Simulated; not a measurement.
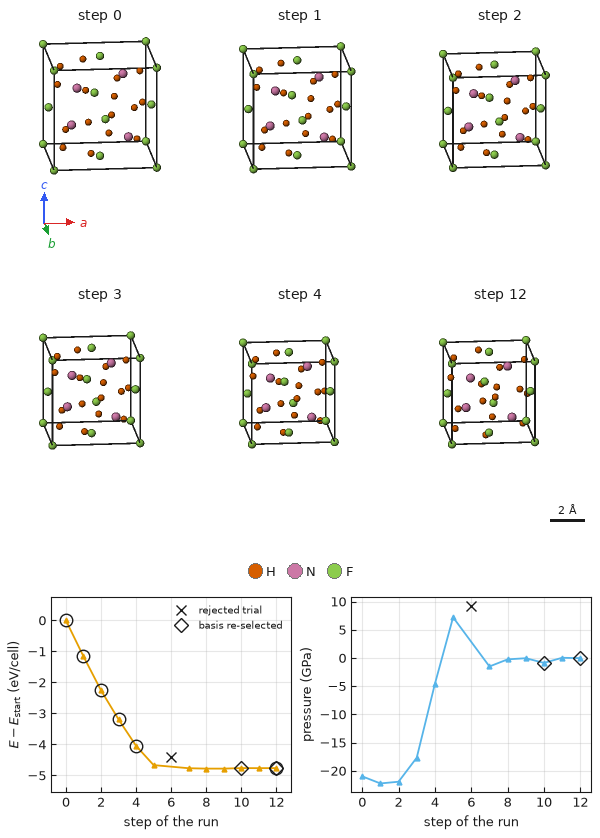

Frames of a relaxation of solid H4NF (built on the Be4AlNi-216 type type), marked on the history of the run. A ball-and-stick model of the conventional cell (4 times the calculation's cell), seen from a free direction. Lengths and directions refer to the drawn axes.

These are results of DFT, PBEsol, plane waves, PAW, not measurements.

Input file:
```yaml
crystal:
  lattice:
    - [0.0, 3.10780828, 3.10780828]
    - [3.10780828, 0.0, 3.10780828]
    - [3.10780828, 3.10780828, 0.0]
  atoms:
    - { symbol: H, position: [0.37362389, 0.37362389, 0.37362389] }
    - { symbol: H, position: [0.87912833, 0.37362389, 0.37362389] }
    - { symbol: H, position: [0.37362389, 0.37362389, 0.87912833] }
    - { symbol: H, position: [0.37362389, 0.87912833, 0.37362389] }
    - { symbol: "N", position: [0.75, 0.75, 0.75] }
    - { symbol: F, position: [0.0, 0.0, 0.0] }
kpoints:
  mp_grid: { grid: [6, 6, 6] }
hamiltonian:
  xc: pbesol
scf:
  occupations: { method: fermi_dirac, width: 0.03 }
relax:
  f_tol: 0.01
  cell: {}
  max_steps: 120
output:
  write_density: true
  write_potential: true
  elf: true
  volumetric_format: npy
```

Launched with:
```bash
dft run input.yaml --threads 2 --pin off --max-ram 20275MiB --backend cpu --events-out ev --progress --plain --runs-dir out
```

> What happens along the run?

The largest moves relative to the cell, 0.37 Å, are those of H1, H2, H3 and H4. H2 goes along [1 1 −1]. F and N stay in place. Cell: a = b = c 6.216 → 5.019 Å (−19.3 %). Volume −47.4 %. The space group stays F-43m (No. 216). The energy falls by 4.762 eV per cell of the calculation in 9 accepted moves (12 points after the start). The largest force component goes from 0.022 to 0.00045 eV/Å. The pressure goes from −20.96 to −0.02 GPa. The line search rejected the trial step at point 6 of the run, counted from 0. The SCF was repeated twice at an unchanged geometry on a basis and grid sized afresh for the cell, which shifted the energy by 17.2 meV per cell of the calculation at most. Energy changes below include the shifts from bases selected anew. From step 0 to 1: volume −13.9 %, energy −1.156 eV per cell of the calculation. From step 1 to 2: volume −14.8 %, energy −1.097 eV per cell of the calculation. From step 2 to 3: H atoms move most (0.03 Å), volume −15.4 %, energy −0.936 eV per cell of the calculation. From step 3 to 4: H atoms move most (0.11 Å), volume −16.1 %, energy −0.854 eV per cell of the calculation. From step 4 to 12: H atoms move most (0.22 Å), volume +1.1 %, energy −0.718 eV per cell of the calculation.

Cost: the PBEsol relaxation behind this (6 atoms in its input) took 6.1 s on 2 threads of AMD EPYC 7R13 (Zen 3), with a peak memory of 0.35 GiB. The host was shared, and the program was a development build.
